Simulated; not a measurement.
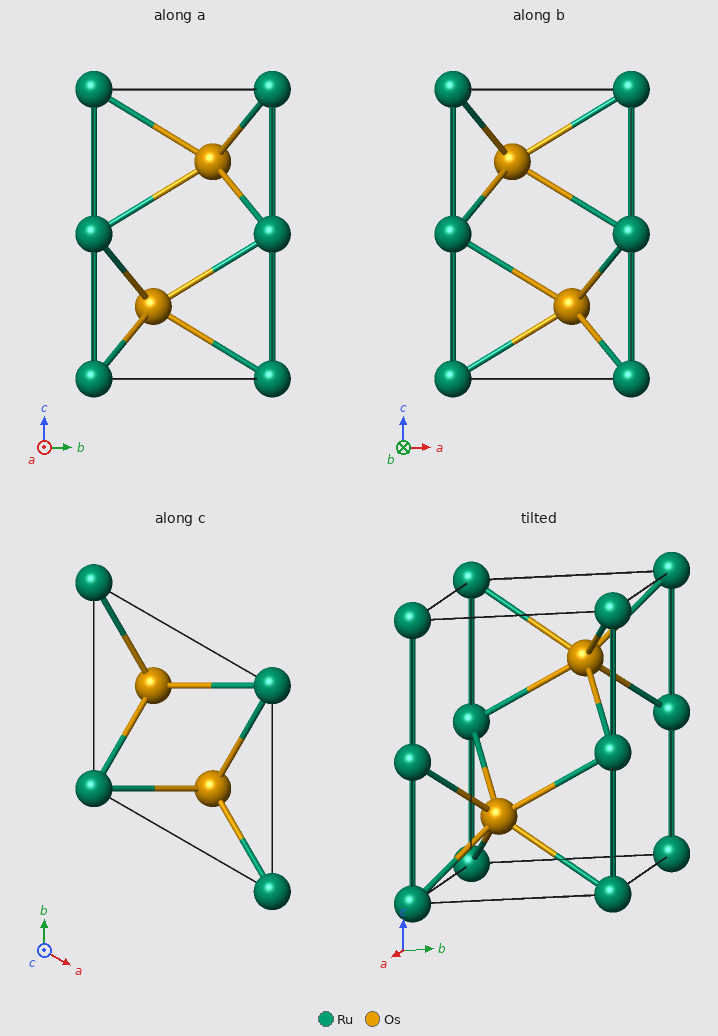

We look at a ball-and-stick model of the crystal along the a axis, along the b axis, along the c axis and slightly off an axis. The lines enclose the conventional unit cell; boundary atoms appear with their images.

Lattice parameters: a = 3.709 Å, b = 3.709 Å, c = 5.214 Å, α = 90.00°, β = 90.00°, γ = 120.00°. Put a along x and b in the xy plane.

### Transcribe the picture into a POSCAR file.

```
Ru Os
1.0
     3.709    0.000    0.000
    -1.854    3.212    0.000
     0.000    0.000    5.214
Ru Os
2 2
Direct
  0.0000 0.0000 0.5000
  0.0000 0.0000 0.0000
  0.3333 0.6667 0.7500
  0.6667 0.3333 0.2500
```

Provenance: a generated cell, made by putting these elements into a known structure type (the compound may or may not exist in this form). The geometry was optimised with the program, DFT, PAW plane waves, LDA.

At this level of theory the cell isn't at rest (compressed, at 5 GPa), so its distances can differ from those at equilibrium, the more so the softer the solid.

Cost: the run behind this (4 atoms in its input) took 41 s on 2 threads of Arm Neoverse V2, with a peak memory of 0.42 GiB. Launch command: `dft run input.yaml --threads 2 --pin off --max-ram 3584MiB --backend cpu --events-out ev --progress --plain --runs-dir out`. The host was shared with other jobs. The program was a development build.
